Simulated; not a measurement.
## Geometry relaxation, with input and output: ZrS

ZrS (Fm-3m, 2 atoms in the cell), computed with DFT PBE, scalar-relativistic, plane waves, PAW, no spin polarisation.

The structure was made by a generator, so it may or may not be a known phase.

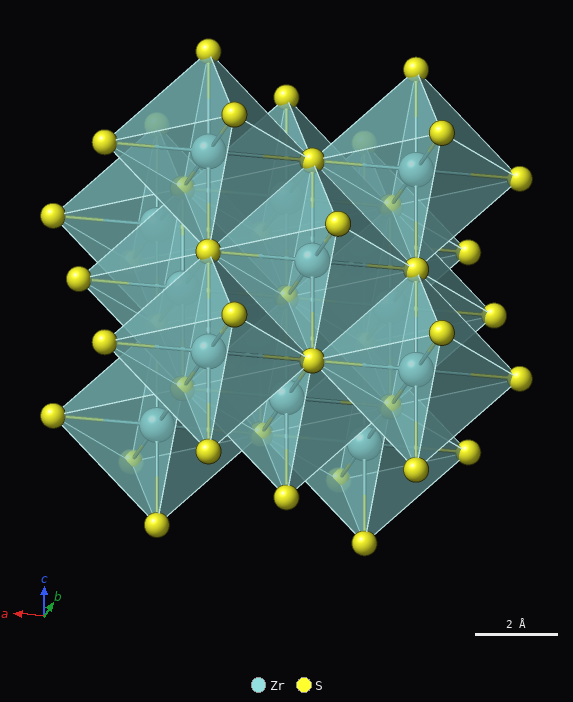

The starting structure (polyhedral view of the cell 4 times as large as that of the calculation, set on its symmetry axes, seen at an oblique angle; polyhedra are completed across the faces of the cell). An atom can appear more than once, as a periodic image.

Input file
```yaml
crystal:
  lattice:
    - [0.0, 2.6166313861, 2.6166313861]
    - [2.6166313861, 0.0, 2.6166313861]
    - [2.6166313861, 2.6166313861, 0.0]
  atoms:
    - { symbol: Zr, position: [0.0, 0.0, 0.0] }
    - { symbol: S, position: [0.5, 0.5, 0.5] }
basis:
  ecutwfc: 420
kpoints:
  mp_grid: { grid: [18, 18, 18] }
hamiltonian:
  xc: pbe
scf:
  occupations: { method: gaussian, width: 0.1 }
output:
  forces: true
  stress: true
  eigenvalues: true
  write_density: true
  write_potential: true
  elf: true
  volumetric_format: npy
relax:
  adjacent_minimum: "off"
  f_tol: 0.01
  max_steps: 80
  cell: { stress_tol: 0.05 }
```

Run on 1 thread of Arm Neoverse V2, 128 GiB of memory available, shared host.

Run as:
```bash
dft run input.yaml --threads 1 --pin off --max-ram 2560MiB --backend cpu --events-out ev --progress --plain --runs-dir out
```

Output
```
Engine: dft, aarch64-unknown-linux-gnu
Pseudopotentials: kind: paw
Pseudopotential: Zr, paw, valence charge 12, recommended cutoff 420 eV (normal), Zr.paw
Pseudopotential: S, paw, valence charge 6, recommended cutoff 420 eV (normal), S.paw
Functional definition: PBE
  parameter kappa = 0.804
  parameter beta = 0.06672455060314922
  exchange = pbe_x(kappa = kappa, mu = beta*pi^2/3)
  correlation = pbe_c(beta = beta)
Crystal: 2 atoms, lattice volume = 35.831 Å³
Basis set: ecut = 420 eV, 725 PW (Γ), exchange–correlation on 50×50×50 points (8 copies of the dense FFT grid, shifted against one another)
Bands: 13, of which v1, the nominal top of the filled ones, is band 9 counted from 1 (8 counted from 0)
Symmetry: 48 space group operations
Space group: Fm-3m (ITA 225), of the structure as read, at distance tolerance 3.3e-5 Å
k-points: 195 of 5832
Non-local potential: Zr, projectors of the file, l = 0: 3, l = 1: 2, l = 2: 2, l = 3: 2
Non-local potential: S, projectors of the file, l = 0: 2, l = 1: 2, l = 2: 2
PAW form: soft (Blöchl's): semilocal exchange-correlation on the pseudo side does not see the compensation charge
PAW one-centre angular grid: Zr, 590 points (default); XC on 64 Gauss nodes
PAW one-centre angular grid: S, 110 points (default); XC on 64 Gauss nodes
Initial density: superposition of atomic densities (neutral atoms: chi_scale 0, normalization atom), corrected by the library's trained network
Initial wavefunctions: pseudopotential atomic-orbital guess
Functional: x = pbe(κ = 0.804, μ = 0.2195149727645171), c = pbe(β = 0.06672455060314922)
SCF iter   1: F=—  HF=-5088.689515 eV  |F-HF|=—  |Δ(HF+E_count)|=         —  Δρ=1.78e-3  dr2=7.43e-4  ethr=1.77e-3  ⟨swp⟩=5.4  Hψ=32008  notcnv=0
automatic band count: the SCF goes on with 17 bands, as 13 were too few: the levels above may hold too much charge
preconditioner: auto → Kerker (q_TF=auto, 2.433 Å⁻¹)  [metal: Δε(μ)=0.007 eV  Ē_g=11.513 eV  σ=0.100 eV  W_gap=0.04  n_scr=14 (ndim 8)  ℏωp=19.6 eV  f_vac=0.000  D(μ)=1.48/eV (n_scr^D=14)]
SCF iter   2: F=—  HF=-5088.687391 eV  |F-HF|=—  |Δ(HF+E_count)|=   2.12e-3  Δρ=1.11e-3  dr2=4.07e-4  ethr=4.13e-6  ⟨swp⟩=2.1  Hψ=5963  notcnv=0
SCF iter   3: F=—  HF=-5088.687434 eV  |F-HF|=—  |Δ(HF+E_count)|=   4.28e-5  Δρ=4.22e-4  dr2=6.00e-5  ethr=2.26e-6  ⟨swp⟩=2.7  Hψ=4351  notcnv=0
SCF iter   4: F=—  HF=-5088.687475 eV  |F-HF|=—  |Δ(HF+E_count)|=   4.15e-5  Δρ=1.70e-4  dr2=1.26e-5  ethr=3.34e-7  ⟨swp⟩=1.0  Hψ=2798  notcnv=0
SCF iter   5: F=—  HF=-5088.687475 eV  |F-HF|=—  |Δ(HF+E_count)|=   6.49e-7  Δρ=4.64e-5  dr2=1.12e-6  ethr=7.01e-8  ⟨swp⟩=2.7  Hψ=4255  notcnv=0
SCF iter   6: F=-5088.687475 eV  HF=-5088.687475 eV  |F-HF|=4.07e-8  |Δ(HF+E_count)|=   2.12e-7  Δρ=1.24e-5  dr2=7.11e-8  ethr=5.56e-10  ⟨swp⟩=8.8  Hψ=20450  notcnv=0
SCF 1 converged in 6 iterations: F = -5088.687475 eV  dr2 = 7.11e-8
  greatest PAW one-centre occupation: 0.996 electrons in one spin orbital (limit 2), on the Zr atom at site 0 (counted from 0), in its partial waves of l = 0
relax step   1: F+E_penalty+E_count = -5088.68747454 eV  Δ(F+E_penalty+E_count) = +0.000e0 eV  max|allowed force component| = 5.851e-30 eV/Å  Δτ_max = 0.0000 Å  P = -0.414 GPa  Ω = 35.831 Å³  (6 SCF iters, dr2 threshold 1.00e-7 eV, accepted)
Crystal: 2 atoms, lattice volume = 35.657 Å³
Bands: 17, of which v1, the nominal top of the filled ones, is band 9 counted from 1 (8 counted from 0)
Initial density: handed on by an earlier stage of this run
Initial wavefunctions: those handed on with the density
iter 1 solved again at ethr=1.64e-8 eV; its pass at ethr=3.10e-3 eV (dr2=2.95e-6 eV) is discarded
SCF iter   1: F=—  HF=-5088.687571 eV  |F-HF|=—  |Δ(HF+E_count)|=         —  Δρ=9.39e-5  dr2=2.31e-6  ethr=1.64e-8  ⟨swp⟩=2.0  Hψ=18214  notcnv=0
preconditioner: auto → Kerker (q_TF=auto, 2.435 Å⁻¹)  [metal: Δε(μ)=0.008 eV  Ē_g=11.541 eV  σ=0.100 eV  W_gap=0.05  n_scr=14 (ndim 8)  ℏωp=19.7 eV  f_vac=0.000  D(μ)=1.48/eV (n_scr^D=14)]
SCF iter   2: F=—  HF=-5088.687602 eV  |F-HF|=—  |Δ(HF+E_count)|=   3.15e-5  Δρ=5.90e-5  dr2=1.06e-6  ethr=1.28e-8  ⟨swp⟩=1.0  Hψ=3315  notcnv=0
SCF iter   3: F=-5088.687602 eV  HF=-5088.687602 eV  |F-HF|=1.99e-10  |Δ(HF+E_count)|=   1.44e-7  Δρ=9.89e-6  dr2=4.23e-8  ethr=1.11e-9  ⟨swp⟩=6.6  Hψ=15905  notcnv=0
SCF 2 converged in 3 iterations: F = -5088.687602 eV  dr2 = 4.23e-8
relax step   2: F+E_penalty+E_count = -5088.68760199 eV  Δ(F+E_penalty+E_count) = -1.275e-4 eV  max|allowed force component| = 2.038e-30 eV/Å  Δτ_max = 0.0000 Å  P = +0.236 GPa  Ω = 35.657 Å³  energy of the carried Pulay correction = +2.919e-5 eV  (3 SCF iters, dr2 threshold 2.00e-7 eV, accepted)
Crystal: 2 atoms, lattice volume = 35.720 Å³
iter 1 solved again at ethr=1.48e-9 eV; its pass at ethr=3.10e-3 eV (dr2=2.66e-7 eV) is discarded
SCF iter   1: F=—  HF=-5088.687605 eV  |F-HF|=—  |Δ(HF+E_count)|=         —  Δρ=3.14e-5  dr2=2.04e-7  ethr=1.48e-9  ⟨swp⟩=2.2  Hψ=18471  notcnv=0
preconditioner: auto → Kerker (q_TF=auto, 2.434 Å⁻¹)  [metal: Δε(μ)=0.009 eV  Ē_g=11.528 eV  σ=0.100 eV  W_gap=0.05  n_scr=14 (ndim 8)  ℏωp=19.6 eV  f_vac=0.000  D(μ)=1.48/eV (n_scr^D=14)]
SCF iter   2: F=-5088.687638 eV  HF=-5088.687638 eV  |F-HF|=3.57e-8  |Δ(HF+E_count)|=   3.22e-5  Δρ=1.89e-5  dr2=9.07e-8  ethr=7.73e-10  ⟨swp⟩=6.0  Hψ=15395  notcnv=0
SCF 3 converged in 2 iterations: F = -5088.687638 eV  dr2 = 9.07e-8
relax step   3: F+E_penalty+E_count = -5088.68763754 eV  Δ(F+E_penalty+E_count) = -3.555e-5 eV  max|allowed force component| = 1.906e-30 eV/Å  Δτ_max = 0.0000 Å  P = -0.001 GPa  Ω = 35.720 Å³  energy of the carried Pulay correction = +1.860e-5 eV  (2 SCF iters, dr2 threshold 1.39e-7 eV, accepted)
Initial wavefunctions: pseudopotential atomic-orbital guess (no wavefunctions were taken with the density)
iter 1 solved again at ethr=1.09e-6 eV; its pass at ethr=3.10e-3 eV (dr2=1.97e-4 eV) is discarded
SCF iter   1: F=—  HF=-5088.687588 eV  |F-HF|=—  |Δ(HF+E_count)|=         —  Δρ=1.95e-5  dr2=9.11e-8  ethr=1.09e-6  ⟨swp⟩=2.0  Hψ=24106  notcnv=0
eigensolver tolerance schedule: the retry pair's looser diagonalisation over-reported the residual by 2161.78 of it (diagonalisation noise at 3.23 of the residual, at the tolerance the schedule requests for it); recorded, not acted on — ethr = c·dr2/N_el stays at c = 1.0e-1
SCF iter   2: F=—  HF=-5088.687621 eV  |F-HF|=—  |Δ(HF+E_count)|=   3.28e-5  Δρ=1.22e-5  dr2=4.16e-8  ethr=5.06e-10  ⟨swp⟩=2.5  Hψ=5326  notcnv=0
SCF iter   3: F=—  HF=-5088.687621 eV  |F-HF|=—  |Δ(HF+E_count)|=   9.59e-9  Δρ=3.24e-6  dr2=2.11e-9  ethr=2.31e-10  ⟨swp⟩=2.1  Hψ=4088  notcnv=0
SCF iter   4: F=—  HF=-5088.687621 eV  |F-HF|=—  |Δ(HF+E_count)|=  1.34e-10  Δρ=1.34e-6  dr2=3.09e-10  ethr=1.17e-11  ⟨swp⟩=1.0  Hψ=3315  notcnv=0
SCF iter   5: F=-5088.687621 eV  HF=-5088.687621 eV  |F-HF|=3.64e-12  |Δ(HF+E_count)|=  4.37e-11  Δρ=1.81e-7  dr2=4.06e-12  ethr=1.00e-12  ⟨swp⟩=4.1  Hψ=13095  notcnv=0
SCF 4 converged in 5 iterations: F = -5088.687621 eV  dr2 = 4.06e-12
relax step   4: F+E_penalty+E_count = -5088.68762073 eV  Δ(F+E_penalty+E_count) = +1.681e-5 eV  max|allowed force component| = 3.270e-30 eV/Å  Δτ_max = 0.0000 Å  P = -0.001 GPa  Ω = 35.720 Å³  stress off target by 1.48e-3 GPa  SCF on the basis re-selected at this cell (its energy is not comparable with the rows above)  (5 SCF iters)
```

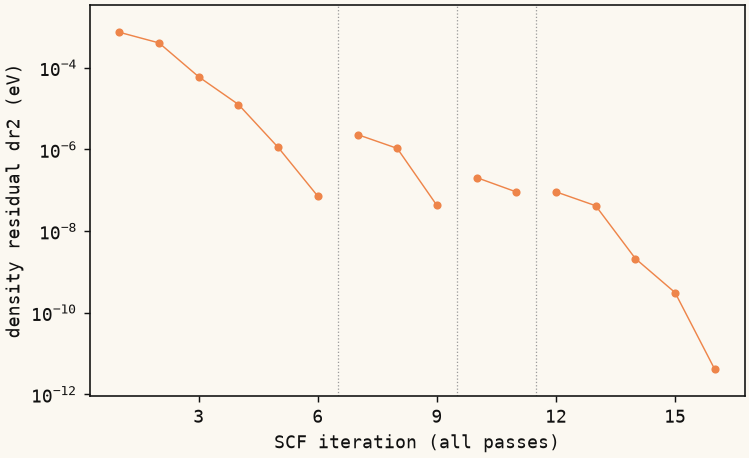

Convergence of the self-consistent field: density residual dr2 against the SCF iteration. The dotted lines part the SCF passes of the relaxation: geometry steps, rejected trials and re-solves on a re-selected basis. The passes take 6, 3, 2 and 5 iterations.

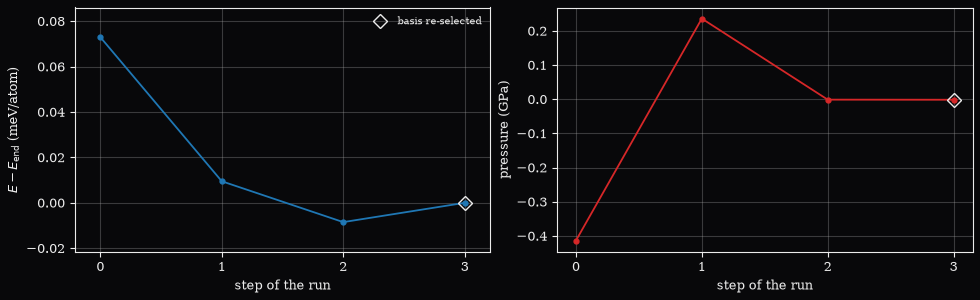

Progress of the relaxation, step by step (the first geometry is step 0 here and step 1 in the log). Over 2 geometry steps the energy falls by 0.1 meV per atom. All forces vanish by symmetry, so only the cell relaxes. Pressure: −0.41 GPa at the start and 0.00 GPa at the end. No atom moves by more than 0.005 Å relative to the cell. Cell: a = b = c 5.233 → 5.228 Å (−0.1 %). Volume −0.3 %. The space group stays Fm-3m (No. 225). A last SCF at the same geometry on a re-selected plane-wave basis shifts the energy by +0.0 meV per atom.

```
basis re-selected at this cell: Δ(F+E_penalty+E_count) = +1.681e-5 eV, ΔP = -0.000 GPa vs the last step (what re-selecting the basis moved, of the pressure what is left beyond the Pulay correction that the steps carried, after the strain that the cell walked since its last selection, with what the two solves' SCF thresholds leave and, on support functions, any second-order correction that the steps lacked; it is no measure of the basis error at this ecutwfc). This SCF's stress stands 1.48e-3 GPa from its target on what of the cell is left free (relax.cell.stress_tol is 5.00e-2 GPa) and its largest allowed force component is 3.27e-30 eV/Å (relax.f_tol is 1.00e-2 eV/Å): within both
SCF converged after 5 iterations
Free energy (F): -5088.687621 eV
Harris-Foulkes:  -5088.687621 eV  (|F-HF|=3.64e-12)
Internal energy: -5088.680228 eV  (E = F + TS)
E sigma→0 (E₀):  -5088.683924 eV
Entropy (-TS):   -0.007393 eV (-3.696 meV/atom)
Fermi energy:    14.830888 eV
--- Per-component energies (eV) ---
  E_band       = -69.005526
  E_kinetic    = 445.035766
  E_local      = -691.630259  (includes V_loc(G=0)·N_el)
  E_nonlocal   = 107.731956
  E_hartree    = 218.426859
  E_xc         = -261.138423
  E_vxc        = -281.718567  (∫ρ·V_xc dr)
  E_paw        = -3554.418569  (= ΣΔE_a)
  E_vpaw       = -85.278187  (= ΣTr[D̂ρ^β])
  E_aug_tail   = 0.000027  (compensation charges beyond the density's cutoff)
  E_ewald      = -1352.687585
  E_smearing   = -0.007393  (= −TS)
  E_closure    = 0.000000  (closes the sum)
  Σ components = -5088.687621   (vs F -5088.687621, Δ=0.00e0)
--- Forces (eV/Å), atoms counted from 1 ---
  atom   1  Zr    -0.00000000     0.00000000     0.00000000
  atom   2  S      0.00000000    -0.00000000     0.00000000
  max |Σ_I F_I| component: 5.29e-30 eV/Å
--- Stress (GPa, compression-positive) ---
       -0.001476      -0.000000      -0.000000
       -0.000000      -0.001476      -0.000000
       -0.000000      -0.000000      -0.001476
  P = ⅓ Tr σ = -0.0015 GPa (-0.015 kbar)
--- Band table (eV; the first three rows and the last of 195) ---
  k-point 0: bands = ["-35.1619", "-13.1296", "-13.1296", "-13.1296", "-1.1035", "11.2639", "11.2639", "11.2639", "13.4443", "13.4443", "13.4443", "14.1264", "14.1264", "16.7818", "22.0211", "27.0124", "27.0124"]
  k-point 1: bands = ["-35.1611", "-13.1411", "-13.1306", "-13.1306", "-1.0632", "11.0097", "11.0949", "11.0949", "13.5201", "13.5201", "13.5481", "14.3422", "14.3422", "16.9665", "22.1561", "26.7437", "26.8654"]
  k-point 2: bands = ["-35.1587", "-13.1738", "-13.1334", "-13.1334", "-0.9456", "10.4108", "10.7085", "10.7085", "13.7074", "13.7074", "13.7500", "14.9061", "14.9061", "17.4671", "22.5165", "26.1207", "26.4178"]
  k-point 194: bands = ["-35.1257", "-13.3419", "-13.3124", "-13.2587", "0.0511", "8.6920", "8.7759", "8.9714", "14.3612", "15.3174", "16.5875", "17.2225", "17.2440", "21.9859", "22.7735", "23.2799", "23.8854"]
--- Relaxed structure (3 steps of the walk, 3 accepted, 1 SCFs on fresh bases) ---
  F+E_penalty+E_count = -5088.68762073 eV   max|allowed force component| = 3.270e-30 eV/Å   (the final SCF, on the basis selected at the relaxed cell)
  cell:  # Å, volume = 35.7197 Å³
    - [-1.7833802115134566e-34, 2.6139229332326632, 2.6139229332326632]
    - [2.6139229332326632, -8.00402043377154e-35, 2.6139229332326632]
    - [2.6139229332326632, 2.6139229332326632, 1.874668273893031e-34]
  atoms:
    - { symbol: Zr, position: [1.2938099528888982e-36, -1.1021344043133011e-36, -2.6355387929185142e-36] }
    - { symbol: S, position: [0.5, 0.5, 0.5] }
```

Trajectory as extended XYZ (Å, eV, eV/Å), 4 frames, from step=1 to step=4
```
2
Lattice="0.0000 2.6166 2.6166 2.6166 0.0000 2.6166 2.6166 2.6166 0.0000" Properties=species:S:1:pos:R:3:forces:R:3 step=1 energy=-5088.68747 pressure_GPa=-0.41
Zr    0.0000    0.0000    0.0000    0.0000   0.0000   0.0000
S     2.6166    2.6166    2.6166    0.0000   0.0000   0.0000
2
Lattice="0.0000 2.6124 2.6124 2.6124 0.0000 2.6124 2.6124 2.6124 0.0000" Properties=species:S:1:pos:R:3:forces:R:3 step=2 energy=-5088.68760 pressure_GPa=0.24
Zr    0.0000    0.0000    0.0000    0.0000   0.0000   0.0000
S     2.6124    2.6124    2.6124    0.0000   0.0000   0.0000
2
Lattice="0.0000 2.6139 2.6139 2.6139 0.0000 2.6139 2.6139 2.6139 0.0000" Properties=species:S:1:pos:R:3:forces:R:3 step=3 energy=-5088.68764 pressure_GPa=-0.00
Zr    0.0000    0.0000    0.0000    0.0000   0.0000   0.0000
S     2.6139    2.6139    2.6139    0.0000   0.0000   0.0000
2
Lattice="0.0000 2.6139 2.6139 2.6139 0.0000 2.6139 2.6139 2.6139 0.0000" Properties=species:S:1:pos:R:3:forces:R:3 step=4 energy=-5088.68762 pressure_GPa=-0.00
Zr    0.0000    0.0000    0.0000    0.0000   0.0000   0.0000
S     2.6139    2.6139    2.6139    0.0000   0.0000   0.0000
```

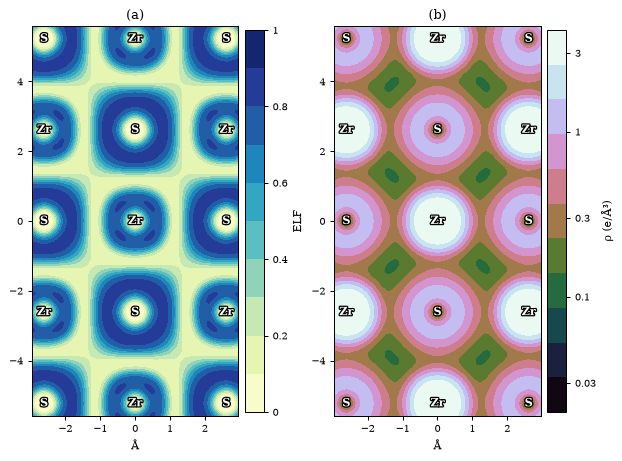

(a) electron localisation function; (b) valence pseudo-density on the (001) plane of the conventional cell. Atoms in the plane: Zr and S. Zr–S (2.61 Å): the density is about 0.34 e/Å³ at the midpoint; the ELF is about 0.25 at the midpoint; a polar contact without a shared pair, in a metal. Away from the nuclei the density in this plane falls to 0.13 e/Å³ at its lowest. The strong features right at Zr lie inside the PAW spheres (semicore, d or f shells) and say nothing about bonding. The fields are those of the smooth PAW valence density.

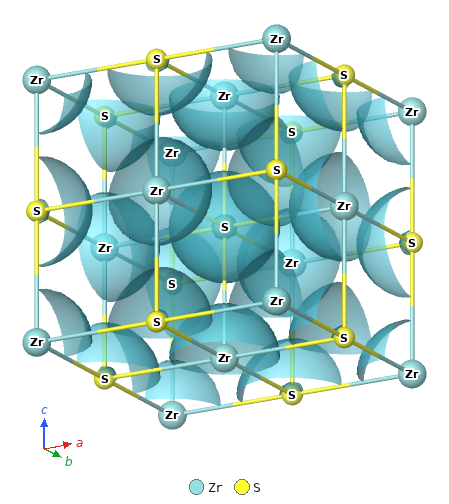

Isosurface of the valence electron density at 0.5 e/Å³ (cyan), seen at an oblique angle. Sticks mark near contacts. The outline is the cell set on symmetry axes. At this value the density breaks into separate islands; it holds about 65 % of the electrons treated as valence (semicore included). It is pinched off along the Zr–S (2.61 Å) contacts. On the grid the lowest density along these lines, outside the cores, is 0.34 e/Å³ (Zr–S, 2.61 Å).

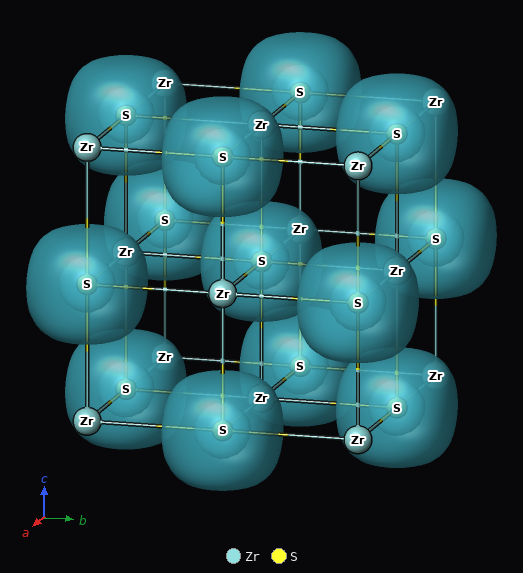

Isosurface of the ELF at 0.65 (cyan), seen slightly off an axis. Only the valence region is drawn (cores and ρ < 0.01 e/Å³ removed). Sticks mark near contacts. The outline is the cell set on symmetry axes. Along the contacts the grid gives the following. Zr–S (2.61 Å): the ELF is about 0.25 at the midpoint (no shared pair; the contact is polar).

Key numbers

- outcome: converged
- space group (tolerance 0.01 Å): Fm-3m (225)
- electrons treated: 18
- free energy: −5088.6876 eV
- Fermi energy: 14.831 eV
- gap on the k-point mesh: none (metallic)
- pressure: 0.00 GPa
- final volume: 35.72 Å³
- largest force (length of the vector) at the end: under 0.001 eV/Å
- final cell: a = 3.697 Å, b = 3.697 Å, c = 3.697 Å, α = 60.00°, β = 60.00°, γ = 60.00°
- wall time: 25 s
- peak memory: 0.4 GiB
